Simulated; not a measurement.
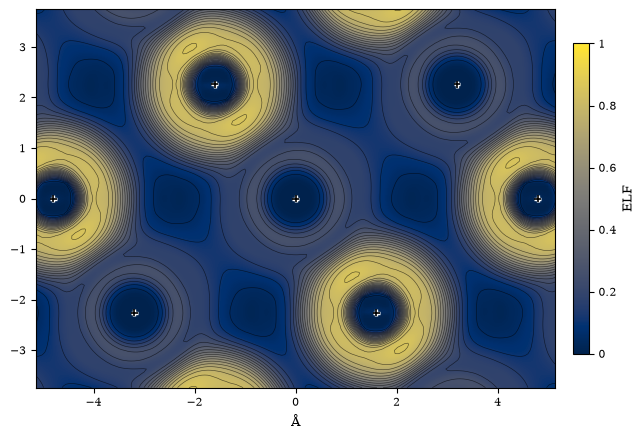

The ELF on a plane through atoms (crosses mark nuclei in the plane).

All numbers below come from DFT PBE, scalar-relativistic, plane waves, PAW.

Candidates:
A. InP, a = 3.92 Å, b = 3.92 Å, c = 9.59 Å, α = 90.00°, β = 90.00°, γ = 120.00°. Space group Fm-3m; a generated structure, not necessarily the stable one.
B. Cu, a = 2.57 Å, b = 2.57 Å, c = 16.77 Å, α = 90.00°, β = 90.00°, γ = 120.00°. Space group P-3m1; a generated structure, not necessarily the stable one; computed without spin polarisation.

Q: Which candidate gave the map?

A: Candidate A: InP on the (110) plane of the calculation cell, which holds In and P. In–P (2.77 Å): the ELF peaks at about 0.85 in the valence shell of P, 0.9 Å from its nucleus, and drops to about 0.20 between the two atoms.

Run times: of two timed runs behind this (PBE cell relaxation; inputs of 6 to 8 atoms), the shorter took 5.5 min of wall time and the longer 7.5 min, on one thread of Intel Xeon at 2.5 GHz (Skylake/Cascade Lake). The hosts were shared with other jobs. The program was a development build.
